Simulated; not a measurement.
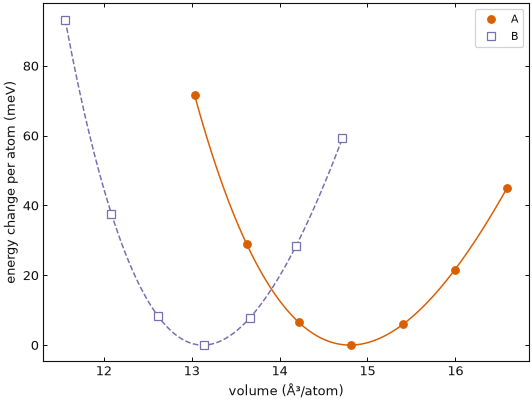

The figure compares two calculations of the energy against volume, each curve from its own zero. The first is for Cu, space group Pm-3m (No. 221).

The cell holds 1 atom.

Calculation: plane-wave DFT, scalar-relativistic PAW made under PBE with cores redone for the functional, no dispersion; the given relaxed cell is scaled uniformly, energy at zero smearing counts from the unscaled cell, pressure at the given Fermi-Dirac smearing is positive in compression. Level: PBEsol, no spin polarisation.

- wave cutoff: 420 eV
- smearing width: 0.1 eV
- k mesh: 15×15×15

In the second, the level changes from PBEsol to BLYP, each curve being scaled from that level's own relaxed cell. The second calculation uses k mesh 14×14×14.

Which of A and B is the second calculation, and what did the change do?

A. The equilibrium volume rises from 13.13 to 14.80 Å³/atom (+13 %) and the bulk modulus falls from 124 to 84 GPa (−32 %).

V0 and the bulk modulus come from third-order Birch–Murnaghan fits.

Wall time of the runs: PBEsol equation of state (7 runs), 0.71 to 1.1 s each on 2 threads (processor not recorded); BLYP equation of state (7 runs), 1.2 to 2 s each on 2 threads of Arm Neoverse N1. The times give a sense of scale, and aren't a controlled comparison. Some hosts were shared, so the times are rough. The program was a development build.
